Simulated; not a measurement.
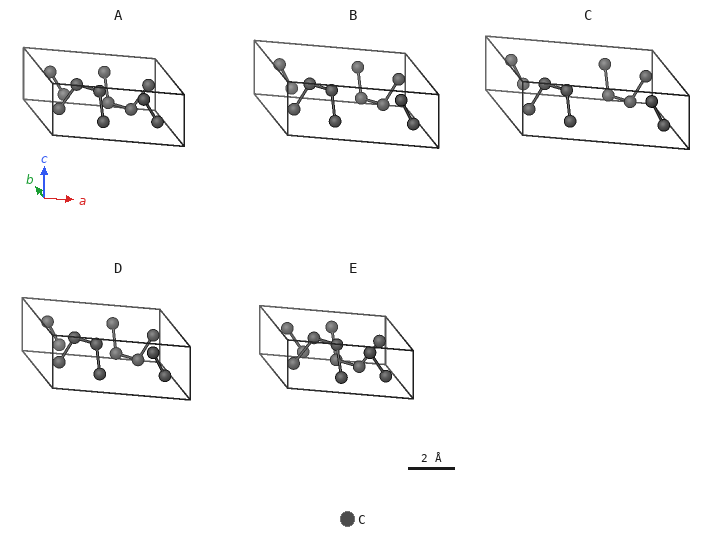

5 geometries from one relaxation of a crystal of C (a generated structure, set up in P-31m) (coarse preliminary run), in shuffled order. A ball-and-stick model of the cell of the calculation, seen slightly off an axis.

The calculation used an electronic-structure code, DFT PBE, scalar-relativistic, plane waves, PAW. (plane-wave cutoff 420 eV; k-point mesh 3 × 3 × 8; occupations gaussian; smearing width 0.1 eV; no spin polarisation; cell and atoms relaxed; force threshold 0.04 eV/Å; at most 70 steps)

Question: Put them in the order of the run, from the start to the converged end.

Answer: E, A, D, B, C. They are steps 0, 2, 4, 9, 17, at +2468 meV per atom, +723 meV per atom, +171 meV per atom, +21.3 meV per atom relative to the last. The energy falls by 2468 meV per atom in 14 accepted moves (17 points after the start). Largest force component: 6.8 eV/Å at the start, 0.0075 eV/Å at the end. Pressure: 135.48 GPa at the start and 0.20 GPa at the end. At 3 points the geometry stayed and the basis and grid were re-selected for the new cell (energy shift of 64.3 meV per atom at most each time). The largest moves relative to the cell, 1.06 Å, are those of C atoms. The drawn cell changes as follows: a = b 5.852 → 7.757 Å (+32.6 %), c 2.216 → 2.462 Å (+11.1 %); the volume changes by +95.2 %. Among the contacts that change: C–C 1.642 → 3.993 Å, C–C 1.981 → 4.210 Å, C–C 1.829 → 3.993 Å, C–C 1.571 → 1.430 Å. Near contacts open: C–C (1.64 → 3.99 Å). Among the angles between lasting bonds that change: C–C–C 98.4° → 118.8°, C–C–C 127.4° → 116.2°, C–C–C 121.4° → 116.2°. The space group (tolerance 0.01 Å) goes from P-31m (No. 162) to P6_3/mcm (No. 193). The run took 60 s on 1 thread of Arm Neoverse V2, with other jobs on the host, peak memory 0.38 GiB.
